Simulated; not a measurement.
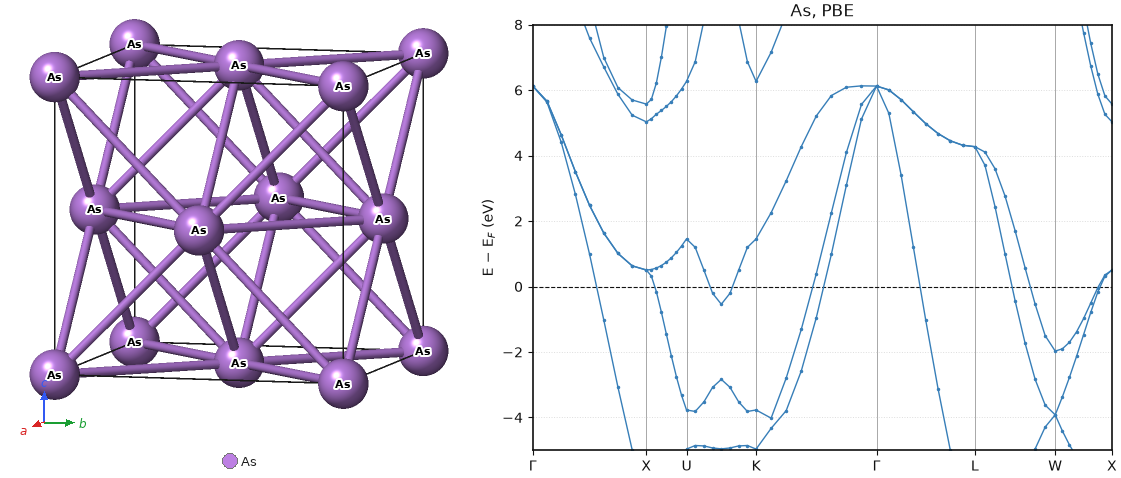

Band structure of As, space group Fm-3m, 1 atom in the cell, beside the structure. DFT with PBE, PAW plane waves, no spin polarisation, 14×14×14 k mesh, Fermi-Dirac smearing of 0.1 eV. Energies are counted from the Fermi level. The path runs straight from each named point to the next.

A metal: 3 bands cross the Fermi level along this path. Bands cross the Fermi level on every line of the path.

The structure was built from a prototype or by substitution, so it need not be a known phase. The cell is at 6 GPa in this functional.

Timing: the run behind this needed 5.6 s of wall time on one thread (processor not recorded). The program was a development build.
